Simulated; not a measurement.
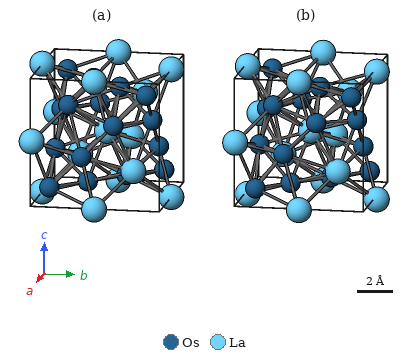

The structure of a defect cell of composition LaOs₂ before (left) and after (right) a relaxation, at one scale.

Style: ball-and-stick. Shown: the cell of the calculation, slightly off an axis.

Atoms near the defect were shaken at random by about 0.03 Å in each direction, so part of the fall in energy undoes that.

Theory: DFT PBEsol, scalar-relativistic, plane waves, PAW.

Input file:
```yaml
crystal:
  lattice:
    - [0.0, 7.6599361648, 0.0]
    - [7.6599361648, 0.0, 0.0]
    - [0.0, 0.0, -7.6599361648]
  atoms:
    - { symbol: Os, position: [0.7526981913, 0.2483527136, 0.7464613242] }
    - { symbol: La, position: [0.2412287026, 0.7475478462, 0.7497308144] }
    - { symbol: La, position: [0.7470452446, 0.7519870553, 0.2494126636] }
    - { symbol: La, position: [0.2557847853, 0.247900673, 0.2521513549] }
    - { symbol: La, position: [0.5, 0.0, 0.0] }
    - { symbol: La, position: [0.0002789346, 0.4957000395, -0.0036768424] }
    - { symbol: La, position: [0.5004921875, 0.5007610415, 0.4959400675] }
    - { symbol: La, position: [-0.0020681605, 0.0111629429, 0.5075325328] }
    - { symbol: La, position: [0.1263930547, 0.6206475501, 0.3734972331] }
    - { symbol: Os, position: [0.625, 0.125, 0.375] }
    - { symbol: Os, position: [0.125, 0.125, 0.875] }
    - { symbol: Os, position: [0.625, 0.625, 0.875] }
    - { symbol: Os, position: [0.3775314931, 0.6293860072, 0.1289713872] }
    - { symbol: Os, position: [0.875, 0.125, 0.125] }
    - { symbol: Os, position: [0.375, 0.125, 0.625] }
    - { symbol: Os, position: [0.8690036672, 0.6195080116, 0.6263006901] }
    - { symbol: Os, position: [0.1230866229, 0.873769391, 0.1221034805] }
    - { symbol: Os, position: [0.625, 0.375, 0.125] }
    - { symbol: Os, position: [0.1279594054, 0.3771795496, 0.6251504222] }
    - { symbol: Os, position: [0.625, 0.875, 0.625] }
    - { symbol: Os, position: [0.3766887681, 0.880205572, 0.3642910443] }
    - { symbol: Os, position: [0.8667107584, 0.37177564, 0.3699172888] }
    - { symbol: Os, position: [0.375, 0.375, 0.875] }
    - { symbol: Os, position: [0.875, 0.875, 0.875] }
basis:
  ecutwfc: 420
  xc_grid: 2
kpoints:
  mp_grid: { grid: [3, 3, 3], shift: [0.0, 0.0, 0.0] }
hamiltonian:
  xc: pbesol
scf:
  occupations: { method: gaussian, width: 0.05 }
output:
  forces: true
  stress: false
  eigenvalues: true
  write_density: true
  write_potential: true
  elf: true
  volumetric_format: npy
relax:
  adjacent_minimum: "off"
  f_tol: 0.03
  max_steps: 40
```

Run as
```bash
dft run input.yaml --threads 8 --pin off --max-ram 14336MiB --backend cpu --events-out ev --progress --plain --runs-dir out
```

**Summarise the run.**

The largest move is that of Os19, 0.27 Å along [−1 −1 1]. Largest moves by element: Os 0.27 Å, La 0.19 Å. The cell doesn't change. Near-neighbour distances that change, for instance: Os1–Os19 3.178 → 2.881 Å, La7–Os19 3.165 → 3.449 Å, La6–Os22 3.184 → 3.448 Å, La5–Os11 3.176 → 3.437 Å. Over 6 accepted moves (8 points after the start) the energy falls by 2.265 eV per cell of the calculation. The largest force component goes from 1.8 to 0.0045 eV/Å. The line search rejected the trial steps at points 4, 6 of the run, counted from 0.

Limits of the set-up: the periodic images lie only 7.7 Å apart, so the values are limited by the cell's size.

Cost: the PBEsol relaxation behind this (24 atoms in its input) needed 7 min of wall time on 8 threads of Arm Neoverse V1, with a peak memory of 4 GiB. The host was shared with other jobs. The program was a development build.
